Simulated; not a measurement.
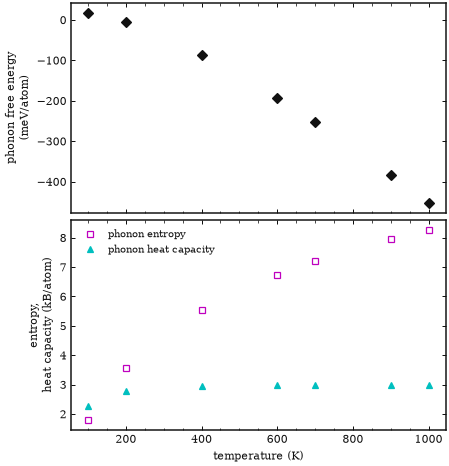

The picture above shows the phonon free energy, phonon entropy and phonon heat capacity against temperature for YPt₃, space group Pm-3m (No. 221) (cell built by us, not taken from a database).

Structure:
```
Y Pt
1.0
     4.06399    0.00000    0.00000
     0.00000    4.06399    0.00000
     0.00000    0.00000    4.06399
Y Pt
1 3
Direct
  0.00000 0.00000 0.00000
  0.00000 0.50000 0.50000
  0.50000 0.50000 0.00000
  0.50000 0.00000 0.50000
```

Method: plane-wave density functional theory, PAW datasets, Gaussian smearing 0.15 eV: harmonic lattice thermodynamics at fixed volume from displacements in the supercell given; kB is Boltzmann's constant. Level: PBEsol, no spin polarisation.

```tsv
setting	value
PAW set	soft_2
wave cutoff	420 eV
symmetry use	detected
k mesh of unit cell	8×8×8
supercell	(2, 2, 2)
```

The points at temperature 300 K, 500 K and 800 K are left out of the plot. What values does the calculation give there?

```json
{"temperature (K)": "300", "phonon free energy (meV/atom)": "-41", "phonon entropy (kB/atom)": "4.707", "phonon heat capacity (kB/atom)": "2.896"}
{"temperature (K)": "500", "phonon free energy (meV/atom)": "-136", "phonon entropy (kB/atom)": "6.206", "phonon heat capacity (kB/atom)": "2.962"}
{"temperature (K)": "800", "phonon free energy (meV/atom)": "-316", "phonon entropy (kB/atom)": "7.604", "phonon heat capacity (kB/atom)": "2.985"}
```

Keep in mind: a metal or a gap under 0.1 eV, low and unstable modes depend on mesh and smearing.

Time and hardware: the PBEsol phonon run behind this took 3 min of wall time on 4 threads of Arm Neoverse V2, with a peak memory of 4.9 GiB. Command: `dft run input.yaml --threads 4 --pin off --max-ram 8192MiB --backend cpu --events-out ev --progress --plain --runs-dir out`. The host was shared, and the program was a development build.
